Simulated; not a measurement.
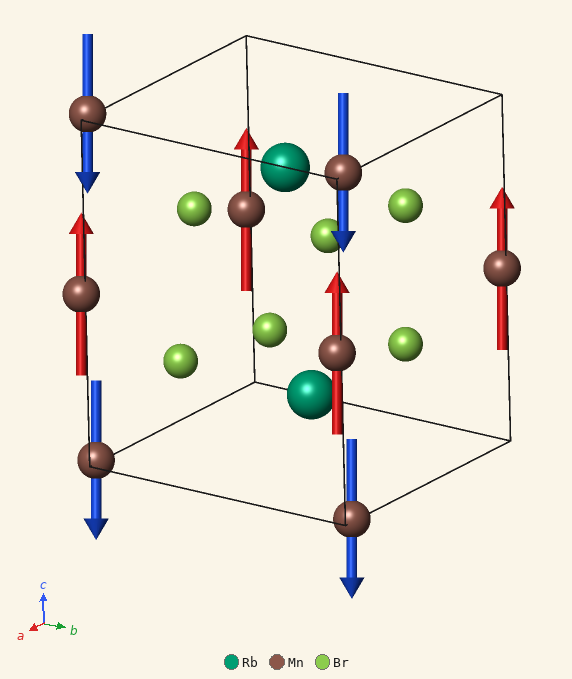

An orthographic spheres-only view of the structure, slightly off an axis. The wireframe shows the simulation cell. Arrows are the site magnetic moments above 0.25 μB (those induced on non-metal atoms are left out); longer means larger, and red and blue are up and down (without spin-orbit coupling the axis itself is arbitrary).

This is the lowest state found for RbMnBr₃. Calculation details: DFT, PAW plane waves, PBE+U; E_cut = 420 eV, k-points on a 3×3×3 grid, Fermi-Dirac smearing of 0.1 eV, U_eff = 1.12 eV on Mn d, collinear spins.

How are the moments ordered?

Antiferromagnetic (within this cell). Site moments: 1 Mn +4.2 μB and 1 Mn −4.0 μB. The net spin moment of the whole cell is 0.0 μB.

The picture shows a known structure type with the cell strained and the atoms shaken on purpose; the geometry isn't optimised. An electronic-structure calculation with the program was run on it.

At this level of theory the cell isn't at rest (force components up to 2.8 eV/Å), so its distances can differ from those at equilibrium, the more so the softer the solid, and its magnetic state may change on relaxation.

Time and hardware: the run behind this (10 atoms in its input) took 94 s on 2 threads of Arm Neoverse V1, with a peak memory of 0.84 GiB. Launch command: `dft run input.yaml --threads 2 --pin off --max-ram 5120MiB --backend cpu --events-out ev --progress --plain --runs-dir out`. The host was shared with other jobs. The program was a development build.
